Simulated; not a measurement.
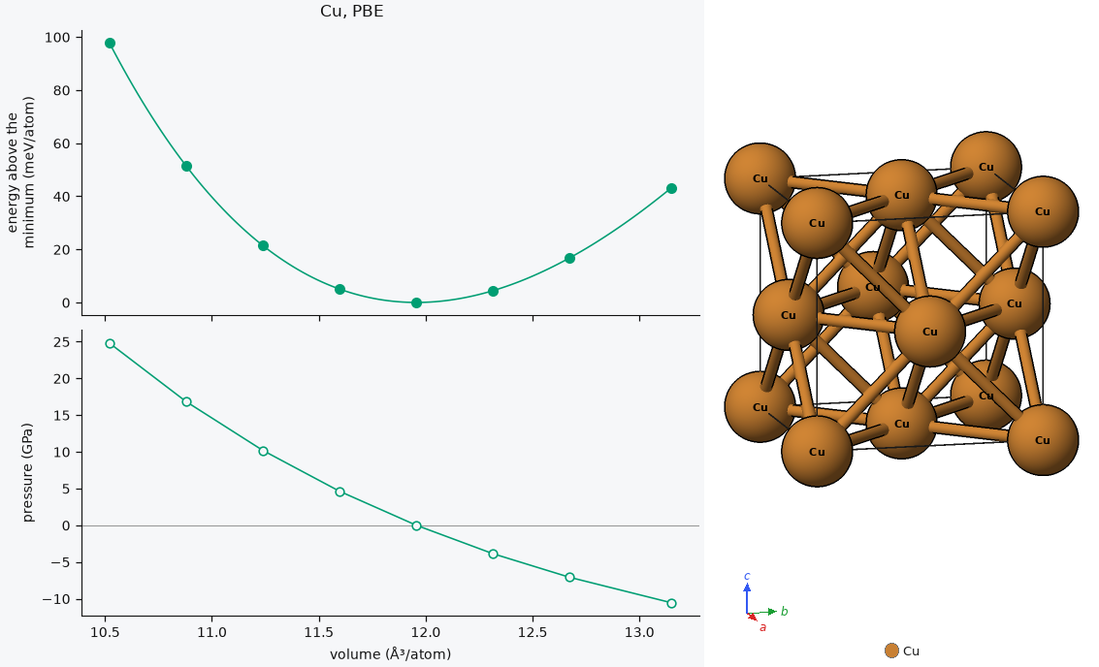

The plot gives the computed energy above the minimum and pressure against volume for Cu, space group Fm-3m (No. 225). The conventional cell is drawn beside the plot.

Cell as given: a = 2.567 Å, b = 2.567 Å, c = 2.567 Å, α = 60.00°, β = 60.00°, γ = 60.00°; 1 atom.

Calculation: third-order Birch-Murnaghan fit to density functional energies at scaled volumes of the given relaxed cell, shape and atoms relaxed at each volume (as far as symmetry leaves them free); energies count from the fitted minimum; plane waves with PAW datasets, Γ-centred k mesh. Level: PBE, no spin polarisation.

wave cutoff 420 eV; k mesh 26×26×26; occupations Gaussian; smearing width 0.1 eV.

How stiff is the solid, and where is its volume at rest?

Answer. A third-order Birch–Murnaghan fit gives V0 = 11.96 Å³/atom, B0 = 141 GPa and B′ = 5.0.

How does the pressure vary with volume?

Answer. It falls from 24.81 GPa at volume 10.520 Å³/atom to −10.56 GPa at 13.150 Å³/atom, and changes sign near 11.96 Å³/atom.

Wall time of the runs, where recorded: PBE single point (7 runs), 4.3 to 5.8 s each; PBE cell relaxation, 22 s. They ran on one thread of Arm Neoverse V2. This isn't a like-for-like benchmark. The hosts were shared with other jobs. The program was a development build.
